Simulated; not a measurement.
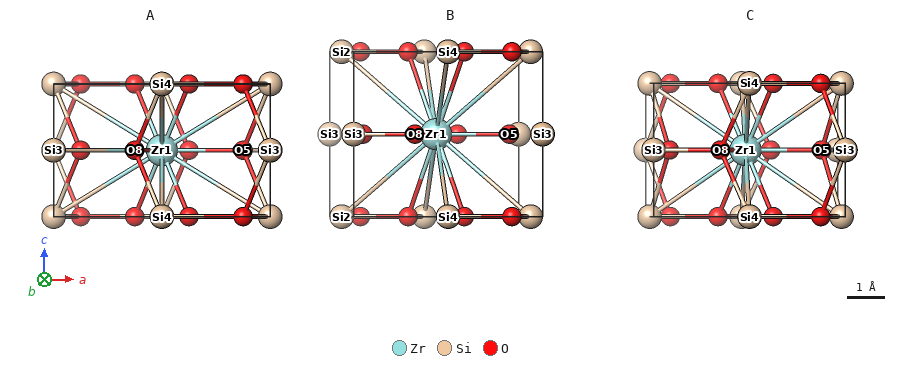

3 geometries from one relaxation of a crystal of ZrSi3O8 (a generated structure, set up in Cmmm) (coarse preliminary run), in shuffled order. A ball-and-stick model of the cell of the calculation, seen along the b axis.

Method: DFT PBE, scalar-relativistic, plane waves, PAW. Set-up: plane-wave cutoff 420 eV; k-point mesh 4 × 4 × 6; occupations gaussian; smearing width 0.1 eV; no spin polarisation; cell and atoms relaxed; force threshold 0.04 eV/Å; at most 70 steps.

**Put them in the order of the run, from the start to the converged end.**

A, C, B. They are steps 0, 10, 26, at +524 meV per atom, +115 meV per atom relative to the last. The largest moves relative to the cell, 0.20 Å, are those of O atoms. Si and Zr stay in place. Cell: a = b 6.283 → 5.749 Å (−8.5 %), c 3.627 → 4.509 Å (+24.3 %), γ 109.5° → 122.5°. Volume −6.9 %. Among the contacts that change: Si–Zr 3.627 → 2.766 Å, Si–Si 3.627 → 2.766 Å, O–Si 2.221 → 1.708 Å, O–Si 2.221 → 1.747 Å. New near contacts form: O–Si (2.22 → 1.71 Å). Bond angles that change, for instance: Zr–O–Zr 109.5° → 118.9°, Si–O–Si 109.5° → 104.7°. The space group stays Cmmm (No. 65). After 22 accepted moves (26 points after the start) the energy has fallen by 524 meV per atom. The largest force component goes from 1.5 to 0.01 eV/Å. Pressure: −30.86 GPa at the start and 0.09 GPa at the end. The line search rejected the trial step at point 14 of the run, counted from 0. At 3 points the geometry stayed and the basis and grid were re-selected for the new cell (energy shift of 19.2 meV per atom at most each time). The run took 5.4 min on 1 thread of Arm Neoverse V2, with other jobs on the host, peak memory 0.47 GiB.
